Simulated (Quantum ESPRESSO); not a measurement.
MoSe$_{3}$: fields calculation (part 1 of 2)

- system: MoSe$_{3}$ (4 atoms in the cell)
- method: Kohn-Sham DFT of a periodic cell, PBE, unnamed-code NC SR PBE, no spin polarisation (Quantum ESPRESSO 7.5)

The structure was made by swapping elements on the sites of another compound; it need not be a known phase.

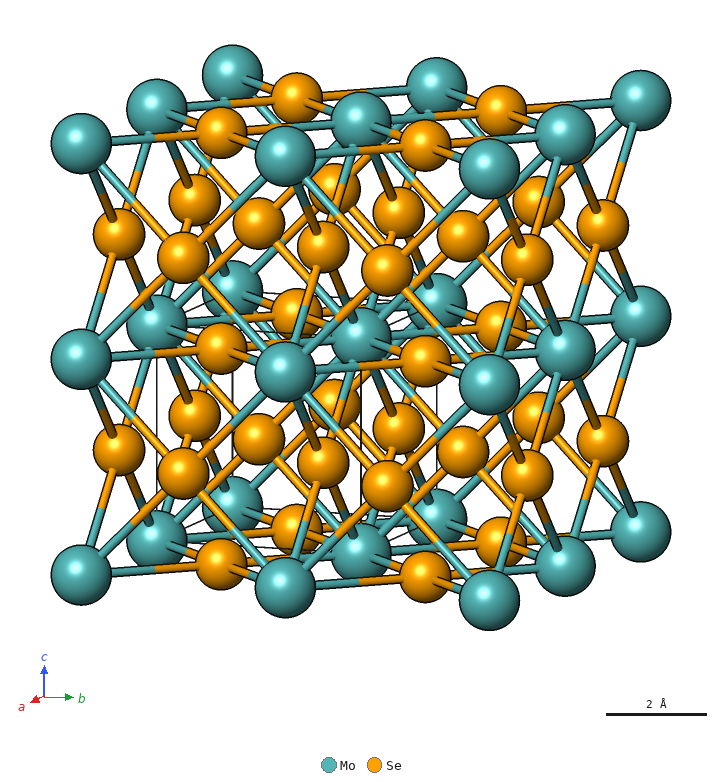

Figure 1. The input geometry (ball-and-stick view of the cell of the calculation, repeated 2 × 2 × 2, seen slightly off an axis). An atom can appear more than once, as a periodic image.

**Key numbers**

- outcome: converged
- space group (tolerance 0.01 Å): P4/mmm (123)
- electrons treated: 62
- free energy: −11805.0481 eV
- Fermi energy: 12.382 eV
- gap on the k-point mesh: none (metallic)
- pressure: −9.83 GPa
- largest force (length of the vector): under 0.001 eV/Å
- hardware: 1 thread of AMD EPYC (Zen 5), 16 GiB of memory available, shared host
- wall time: 79 s
- peak memory: 0.34 GiB

The cell is under a tension of 9.8 GPa at this level, so it is not at its volume of zero pressure.

**Input**
```
&CONTROL
  calculation = 'scf'
  prefix = 'pwscf'
  outdir = './tmp'
  pseudo_dir = './pseudo'
  tprnfor = .true.
  tstress = .true.
  disk_io = 'low'
/
&SYSTEM
  ibrav = 0
  nat = 4
  ntyp = 2
  ecutwfc = 86
  nbnd = 42
  occupations = 'smearing'
  smearing = 'mv'
  degauss = 0.01469973
/
&ELECTRONS
  conv_thr = 8d-10
  electron_maxstep = 120
  mixing_beta = 0.5
/
ATOMIC_SPECIES
Mo    95.9500 Mo.upf
Se    78.9710 Se.upf
CELL_PARAMETERS angstrom
   4.3895381800    0.0000000000    0.0000000000
   0.0000000000    4.3895381800    0.0000000000
   0.0000000000    0.0000000000    4.4130286000
ATOMIC_POSITIONS crystal
Mo     0.0000000000    0.0000000000    0.0000000000
Se     0.0000000000    0.5000000000    0.5000000000
Se     0.5000000000    0.0000000000    0.5000000000
Se     0.5000000000    0.5000000000    0.0000000000
K_POINTS automatic
6 6 6 0 0 0
```

**File pp_density.in**
```
&INPUTPP
  prefix = 'pwscf'
  outdir = './tmp'
  filplot = 'density.dat'
  plot_num = 0
/
&PLOT
  nfile = 1
  filepp(1) = 'density.dat'
  iflag = 3
  output_format = 6
  fileout = 'density.cube'
/
```

**File pp_potential.in**
```
&INPUTPP
  prefix = 'pwscf'
  outdir = './tmp'
  filplot = 'potential.dat'
  plot_num = 11
/
&PLOT
  nfile = 1
  filepp(1) = 'potential.dat'
  iflag = 3
  output_format = 6
  fileout = 'potential.cube'
/
```

**File pp_elf.in**
```
&INPUTPP
  prefix = 'pwscf'
  outdir = './tmp'
  filplot = 'elf.dat'
  plot_num = 8
/
&PLOT
  nfile = 1
  filepp(1) = 'elf.dat'
  iflag = 3
  output_format = 6
  fileout = 'elf.cube'
/
```

**File pp_potential_ks.in**
```
&INPUTPP
  prefix = 'pwscf'
  outdir = './tmp'
  filplot = 'potential_ks.dat'
  plot_num = 1
/
&PLOT
  nfile = 1
  filepp(1) = 'potential_ks.dat'
  iflag = 3
  output_format = 6
  fileout = 'potential_ks.cube'
/
```

Launched with:
```bash
OMP_NUM_THREADS=1 pw.x -in pw.in > pw.out
OMP_NUM_THREADS=1 pp.x -in pp_density.in > pp_density.out
OMP_NUM_THREADS=1 pp.x -in pp_potential.in > pp_potential.out
OMP_NUM_THREADS=1 pp.x -in pp_elf.in > pp_elf.out
OMP_NUM_THREADS=1 pp.x -in pp_potential_ks.in > pp_potential_ks.out
```

**What the program printed**
```
This program is part of the open-source Quantum ESPRESSO suite
     for quantum simulation of materials; please cite
         "P. Giannozzi et al., J. Phys.:Condens. Matter 21 395502 (2009);
         "P. Giannozzi et al., J. Phys.:Condens. Matter 29 465901 (2017);
         "P. Giannozzi et al., J. Chem. Phys. 152 154105 (2020);
          URL
     in publications or presentations arising from this work. More details at

     Message from routine setup:
     using ibrav=0 with symmetry is DISCOURAGED, use correct ibrav instead

     G-vector sticks info
     --------------------
     sticks:   dense  smooth     PW     G-vecs:    dense   smooth      PW
     Sum        1885    1885    545                61789    61789    9499

     Using Slab Decomposition

     bravais-lattice index     =            0
     lattice parameter (alat)  =       8.2950  a.u.
     unit-cell volume          =     573.8138 (a.u.)^3
     number of atoms/cell      =            4
     number of atomic types    =            2
     number of electrons       =        62.00
     number of Kohn-Sham states=           42
     kinetic-energy cutoff     =      86.0000  Ry
     charge density cutoff     =     344.0000  Ry
     scf convergence threshold =      8.0E-10
     mixing beta               =       0.5000
     number of iterations used =            8  plain     mixing
     Exchange-correlation= PBE
                           (   1   4   3   4   0   0   0)

     celldm(1)=   8.295025  celldm(2)=   0.000000  celldm(3)=   0.000000
     celldm(4)=   0.000000  celldm(5)=   0.000000  celldm(6)=   0.000000

     crystal axes: (cart. coord. in units of alat)
               a(1) = (   1.000000   0.000000   0.000000 )
               a(2) = (   0.000000   1.000000   0.000000 )
               a(3) = (   0.000000   0.000000   1.005351 )

     reciprocal axes: (cart. coord. in units 2 pi/alat)
               b(1) = (  1.000000  0.000000  0.000000 )
               b(2) = (  0.000000  1.000000  0.000000 )
               b(3) = (  0.000000  0.000000  0.994677 )

     PseudoPot. # 1 for Mo read from file:
     Mo.upf
     Pseudo is Norm-conserving + core correction, Zval = 14.0
    unnamed make-channels, of a published file: Generated using ONCVPSP code by D. R.
     Using radial grid of 1640 points,  7 beta functions with:
                l(1) =   0
                l(2) =   0
                l(3) =   1
                l(4) =   1
                l(5) =   2
                l(6) =   2
                l(7) =   3

     PseudoPot. # 2 for Se read from file:
     Se.upf
     Pseudo is Norm-conserving + core correction, Zval = 16.0
    unnamed make-channels, of a published file: Generated using ONCVPSP code by D. R.
     Using radial grid of 1214 points,  6 beta functions with:
                l(1) =   0
                l(2) =   0
                l(3) =   1
                l(4) =   1
                l(5) =   2
                l(6) =   2

     atomic species   valence    mass     pseudopotential
     Mo               14.00    95.95000     Mo( 1.00)
     Se               16.00    78.97100     Se( 1.00)

     16 Sym. Ops., with inversion, found

   Cartesian axes

     site n.     atom                  positions (alat units)
         1        Mo     tau(   1) = (   0.0000000   0.0000000   0.0000000  )
         2        Se     tau(   2) = (   0.0000000   0.5000000   0.5026757  )
         3        Se     tau(   3) = (   0.5000000   0.0000000   0.5026757  )
         4        Se     tau(   4) = (   0.5000000   0.5000000   0.0000000  )

     number of k points=    40  Marzari-Vanderbilt smearing, width (Ry)=  0.0147
                       cart. coord. in units 2pi/alat
        k(    1) = (   0.0000000   0.0000000   0.0000000), wk =   0.0092593
        k(    2) = (   0.0000000   0.0000000   0.1657795), wk =   0.0185185
        k(    3) = (   0.0000000   0.0000000   0.3315590), wk =   0.0185185
        k(    4) = (   0.0000000   0.0000000  -0.4973385), wk =   0.0092593
        k(    5) = (   0.0000000   0.1666667   0.0000000), wk =   0.0370370
        k(    6) = (   0.0000000   0.1666667   0.1657795), wk =   0.0740741
        k(    7) = (   0.0000000   0.1666667   0.3315590), wk =   0.0740741
        k(    8) = (   0.0000000   0.1666667  -0.4973385), wk =   0.0370370
        k(    9) = (   0.0000000   0.3333333   0.0000000), wk =   0.0370370
        k(   10) = (   0.0000000   0.3333333   0.1657795), wk =   0.0740741
        k(   11) = (   0.0000000   0.3333333   0.3315590), wk =   0.0740741
        k(   12) = (   0.0000000   0.3333333  -0.4973385), wk =   0.0370370
        k(   13) = (   0.0000000  -0.5000000   0.0000000), wk =   0.0185185
        k(   14) = (   0.0000000  -0.5000000   0.1657795), wk =   0.0370370
        k(   15) = (   0.0000000  -0.5000000   0.3315590), wk =   0.0370370
        k(   16) = (   0.0000000  -0.5000000  -0.4973385), wk =   0.0185185
        k(   17) = (   0.1666667   0.1666667   0.0000000), wk =   0.0370370
        k(   18) = (   0.1666667   0.1666667   0.1657795), wk =   0.0740741
        k(   19) = (   0.1666667   0.1666667   0.3315590), wk =   0.0740741
        k(   20) = (   0.1666667   0.1666667  -0.4973385), wk =   0.0370370
        k(   21) = (   0.1666667   0.3333333   0.0000000), wk =   0.0740741
        k(   22) = (   0.1666667   0.3333333   0.1657795), wk =   0.1481481
        k(   23) = (   0.1666667   0.3333333   0.3315590), wk =   0.1481481
        k(   24) = (   0.1666667   0.3333333  -0.4973385), wk =   0.0740741
        k(   25) = (   0.1666667  -0.5000000   0.0000000), wk =   0.0370370
        k(   26) = (   0.1666667  -0.5000000   0.1657795), wk =   0.0740741
        k(   27) = (   0.1666667  -0.5000000   0.3315590), wk =   0.0740741
        k(   28) = (   0.1666667  -0.5000000  -0.4973385), wk =   0.0370370
        k(   29) = (   0.3333333   0.3333333   0.0000000), wk =   0.0370370
        k(   30) = (   0.3333333   0.3333333   0.1657795), wk =   0.0740741
        k(   31) = (   0.3333333   0.3333333   0.3315590), wk =   0.0740741
        k(   32) = (   0.3333333   0.3333333  -0.4973385), wk =   0.0370370
        k(   33) = (   0.3333333  -0.5000000   0.0000000), wk =   0.0370370
        k(   34) = (   0.3333333  -0.5000000   0.1657795), wk =   0.0740741
        k(   35) = (   0.3333333  -0.5000000   0.3315590), wk =   0.0740741
        k(   36) = (   0.3333333  -0.5000000  -0.4973385), wk =   0.0370370
        k(   37) = (  -0.5000000  -0.5000000   0.0000000), wk =   0.0092593
        k(   38) = (  -0.5000000  -0.5000000   0.1657795), wk =   0.0185185
        k(   39) = (  -0.5000000  -0.5000000   0.3315590), wk =   0.0185185
        k(   40) = (  -0.5000000  -0.5000000  -0.4973385), wk =   0.0092593

     Dense  grid:    61789 G-vectors     FFT dimensions: (  50,  50,  50)

     Initial potential from superposition of free atoms

     starting charge      61.9984, renormalised to      62.0000
     Starting wfcs are   37 randomized atomic wfcs +    5 random wfcs

     Self-consistent Calculation

     iteration #  1     ecut=    86.00 Ry     beta= 0.50
     Davidson diagonalization with overlap
     ethr =  1.00E-02,  avg # of iterations =  4.0

     total energy              =    -866.54566595 Ry
     estimated scf accuracy    <       1.75248765 Ry

     iteration #  2     ecut=    86.00 Ry     beta= 0.50
     Davidson diagonalization with overlap
     ethr =  2.83E-03,  avg # of iterations =  2.6

     total energy              =    -866.82365161 Ry
     estimated scf accuracy    <      16.72443388 Ry

     iteration #  3     ecut=    86.00 Ry     beta= 0.50
     Davidson diagonalization with overlap
     ethr =  2.83E-03,  avg # of iterations =  2.0

     total energy              =    -867.68137947 Ry
     estimated scf accuracy    <       0.92485389 Ry

     iteration #  4     ecut=    86.00 Ry     beta= 0.50
     Davidson diagonalization with overlap
     ethr =  1.49E-03,  avg # of iterations =  1.0

     total energy              =    -867.63520152 Ry
     estimated scf accuracy    <       0.45798238 Ry

     iteration #  5     ecut=    86.00 Ry     beta= 0.50
     Davidson diagonalization with overlap
     ethr =  7.39E-04,  avg # of iterations =  1.1

     total energy              =    -867.65256664 Ry
     estimated scf accuracy    <       0.01313305 Ry

     iteration #  6     ecut=    86.00 Ry     beta= 0.50
     Davidson diagonalization with overlap
     ethr =  2.12E-05,  avg # of iterations =  6.8

     total energy              =    -867.65489592 Ry
     estimated scf accuracy    <       0.01021809 Ry

     iteration #  7     ecut=    86.00 Ry     beta= 0.50
     Davidson diagonalization with overlap
     ethr =  1.65E-05,  avg # of iterations =  1.0

     total energy              =    -867.65492529 Ry
     estimated scf accuracy    <       0.00170100 Ry

     iteration #  8     ecut=    86.00 Ry     beta= 0.50
     Davidson diagonalization with overlap
     ethr =  2.74E-06,  avg # of iterations =  1.5

     total energy              =    -867.65502469 Ry
     estimated scf accuracy    <       0.00000749 Ry

     iteration #  9     ecut=    86.00 Ry     beta= 0.50
     Davidson diagonalization with overlap
     ethr =  1.21E-08,  avg # of iterations =  4.4

     total energy              =    -867.65502034 Ry
     estimated scf accuracy    <       0.00024572 Ry

     iteration # 10     ecut=    86.00 Ry     beta= 0.50
     Davidson diagonalization with overlap
     ethr =  1.21E-08,  avg # of iterations =  2.0

     total energy              =    -867.65502801 Ry
     estimated scf accuracy    <       0.00001124 Ry

     iteration # 11     ecut=    86.00 Ry     beta= 0.50
     Davidson diagonalization with overlap
     ethr =  1.21E-08,  avg # of iterations =  1.1

     total energy              =    -867.65502915 Ry
     estimated scf accuracy    <       0.00000143 Ry

     iteration # 12     ecut=    86.00 Ry     beta= 0.50
     Davidson diagonalization with overlap
     ethr =  2.30E-09,  avg # of iterations =  1.2

     total energy              =    -867.65502923 Ry
     estimated scf accuracy    <       0.00000002 Ry

     iteration # 13     ecut=    86.00 Ry     beta= 0.50
     Davidson diagonalization with overlap
     ethr =  3.77E-11,  avg # of iterations =  4.0

     End of self-consistent calculation

          k = 0.0000 0.0000 0.0000 (  7777 PWs)   bands (ev):

   -48.8300 -36.1572 -36.1544 -36.1536 -36.1536 -36.1498 -36.1497 -36.1466
   -36.1449 -36.1443 -36.1443 -36.1433 -36.1396 -36.1396 -36.1383 -36.1363
   -22.8871 -22.8871 -22.8848  -3.0372   0.3653   0.3968   7.1519   7.1867
     7.1867  11.0626  11.0626  11.0645  11.5638  11.5962  11.7236  11.7236
    11.7259  12.9183  13.2542  13.2570  13.2570  19.1226  20.1491  20.1491
    20.1700  20.3129

          k = 0.0000 0.0000 0.1658 (  7745 PWs)   bands (ev):

   -48.8300 -36.1571 -36.1543 -36.1530 -36.1530 -36.1498 -36.1497 -36.1463
   -36.1449 -36.1443 -36.1443 -36.1434 -36.1402 -36.1402 -36.1386 -36.1364
   -22.8869 -22.8869 -22.8862  -2.8844   0.0585   0.4321   7.2766   7.2766
     7.3953   9.9453  10.4012  10.4012  11.6826  11.7516  12.4407  12.4835
    12.4835  12.7641  13.0201  13.0201  13.6637  19.6769  20.0253  20.0336
    20.6899  20.6899

          k = 0.0000 0.0000 0.3316 (  7724 PWs)   bands (ev):

   -48.8299 -36.1571 -36.1539 -36.1514 -36.1514 -36.1497 -36.1497 -36.1457
   -36.1449 -36.1443 -36.1443 -36.1437 -36.1418 -36.1418 -36.1392 -36.1364
   -22.8890 -22.8866 -22.8866  -2.4629  -0.6445   0.5054   7.4841   7.4841
     8.0228   9.0084   9.7858   9.7858  11.0150  11.8045  12.1290  12.1874
    12.1874  13.8270  13.8270  13.8334  15.1266  18.6492  19.7410  20.4469
    20.4469  20.8017

          k = 0.0000 0.0000-0.4973 (  7696 PWs)   bands (ev):

   -48.8299 -36.1571 -36.1537 -36.1503 -36.1503 -36.1497 -36.1496 -36.1454
   -36.1449 -36.1443 -36.1443 -36.1439 -36.1429 -36.1429 -36.1395 -36.1364
   -22.8904 -22.8864 -22.8864  -2.0735  -1.1636   0.5435   7.6082   7.6082
     8.5412   8.6688   9.5507   9.5507  10.2623  11.8317  11.9128  11.9128
    12.2598  14.2213  14.3827  14.3827  16.4523  17.7520  19.6018  19.8358
    19.8358  20.3978

          k = 0.0000 0.1667 0.0000 (  7745 PWs)   bands (ev):

   -48.8300 -36.1563 -36.1541 -36.1536 -36.1529 -36.1500 -36.1494 -36.1467
   -36.1457 -36.1443 -36.1443 -36.1433 -36.1402 -36.1396 -36.1385 -36.1364
   -22.8886 -22.8869 -22.8846  -2.8823   0.0797   0.4102   7.2445   7.2789
     7.4201   9.9378  10.3937  10.3968  11.6603  11.7506  12.4443  12.5017
    12.5070  12.7893  12.9940  13.0011  13.6752  19.6447  20.0036  20.0913
    20.6912  20.7287

          k = 0.0000 0.1667 0.1658 (  7746 PWs)   bands (ev):

   -48.8299 -36.1563 -36.1540 -36.1529 -36.1525 -36.1500 -36.1494 -36.1465
   -36.1457 -36.1444 -36.1443 -36.1435 -36.1408 -36.1402 -36.1386 -36.1364
   -22.8884 -22.8867 -22.8860  -2.7333  -0.0171   0.2653   6.9549   7.3830
     8.0923   9.1107   9.9898  10.5774  11.5678  11.8556  12.0501  12.5546
    12.6077  12.8437  13.1879  13.3182  14.4172  19.9643  20.0125  20.1697
    20.4260  20.7658

          k = 0.0000 0.1667 0.3316 (  7725 PWs)   bands (ev):

   -48.8299 -36.1563 -36.1537 -36.1513 -36.1513 -36.1500 -36.1494 -36.1460
   -36.1458 -36.1444 -36.1444 -36.1437 -36.1419 -36.1418 -36.1390 -36.1364
   -22.8888 -22.8881 -22.8864  -2.3223  -0.6059   0.2746   7.0951   7.6292
     8.1798   8.7795   9.4811  10.2273  10.8062  11.7731  12.2004  12.3612
    12.6946  13.2310  13.7411  13.9014  15.9421  18.6894  19.8391  20.0485
    20.6485  20.9453

          k = 0.0000 0.1667-0.4973 (  7724 PWs)   bands (ev):

   -48.8298 -36.1563 -36.1535 -36.1506 -36.1503 -36.1501 -36.1495 -36.1459
   -36.1458 -36.1444 -36.1444 -36.1438 -36.1428 -36.1424 -36.1393 -36.1364
   -22.8902 -22.8879 -22.8862  -1.9396  -1.0972   0.3071   7.4552   7.6878
     7.7828   8.7962   9.2724  10.1670  10.6616  11.4666  12.2534  12.3755
    12.4689  13.6062  14.0138  14.2729  17.4878  17.5061  19.1969  20.1358
    20.5210  20.9634

          k = 0.0000 0.3333 0.0000 (  7748 PWs)   bands (ev):

   -48.8299 -36.1541 -36.1535 -36.1532 -36.1513 -36.1508 -36.1487 -36.1480
   -36.1471 -36.1446 -36.1444 -36.1434 -36.1417 -36.1396 -36.1388 -36.1364
   -22.8916 -22.8866 -22.8843  -2.4537  -0.6306   0.4861   7.4590   7.4916
     8.0304   8.9881   9.7690   9.7848  11.0026  11.8060  12.1322  12.1565
    12.1803  13.8307  13.8436  13.8565  15.1577  18.6598  19.7164  20.4145
    20.4474  20.8401

          k = 0.0000 0.3333 0.1658 (  7731 PWs)   bands (ev):

   -48.8299 -36.1541 -36.1531 -36.1528 -36.1513 -36.1507 -36.1487 -36.1480
   -36.1470 -36.1446 -36.1444 -36.1435 -36.1417 -36.1402 -36.1388 -36.1364
   -22.8914 -22.8864 -22.8857  -2.3153  -0.5949   0.2590   7.0866   7.6342
     8.1656   8.7817   9.4845  10.2209  10.7911  11.7488  12.1901  12.3540
    12.6953  13.2344  13.7643  13.9210  15.9643  18.6971  19.8293  20.0200
    20.6101  20.9409

          k = 0.0000 0.3333 0.3316 (  7719 PWs)   bands (ev):

   -48.8298 -36.1541 -36.1530 -36.1513 -36.1512 -36.1508 -36.1489 -36.1480
   -36.1469 -36.1445 -36.1445 -36.1436 -36.1418 -36.1418 -36.1388 -36.1363
   -22.8910 -22.8884 -22.8861  -1.9308  -0.6287  -0.1840   6.6192   7.8411
     8.0014   9.0671   9.3612   9.9190  10.9407  11.0824  12.1731  13.0632
    13.2366  13.3542  13.8197  13.8301  16.9942  18.5986  18.7027  20.0272
    20.6918  22.4058

          k = 0.0000 0.3333-0.4973 (  7716 PWs)   bands (ev):

   -48.8298 -36.1541 -36.1529 -36.1511 -36.1509 -36.1502 -36.1490 -36.1481
   -36.1469 -36.1445 -36.1444 -36.1436 -36.1428 -36.1417 -36.1389 -36.1363
   -22.8909 -22.8898 -22.8859  -1.5539  -0.9553  -0.2734   6.3694   7.9345
     8.2741   8.8834   9.2461   9.8196  10.4878  11.4640  12.5306  12.7249
    13.0808  13.4703  14.1476  14.1650  17.3429  17.8924  19.0746  20.1389
    21.5721  21.7653

          k = 0.0000-0.5000 0.0000 (  7724 PWs)   bands (ev):

   -48.8299 -36.1534 -36.1522 -36.1517 -36.1511 -36.1510 -36.1502 -36.1480
   -36.1476 -36.1449 -36.1444 -36.1435 -36.1425 -36.1396 -36.1390 -36.1364
   -22.8931 -22.8864 -22.8841  -2.0537  -1.1609   0.5257   7.5882   7.6186
     8.5368   8.6475   9.5285   9.5538  10.2515  11.8344  11.8642  11.8993
    12.2698  14.2412  14.3938  14.4155  16.4554  17.8193  19.5754  19.7943
    19.8128  20.4551

          k = 0.0000-0.5000 0.1658 (  7738 PWs)   bands (ev):
```
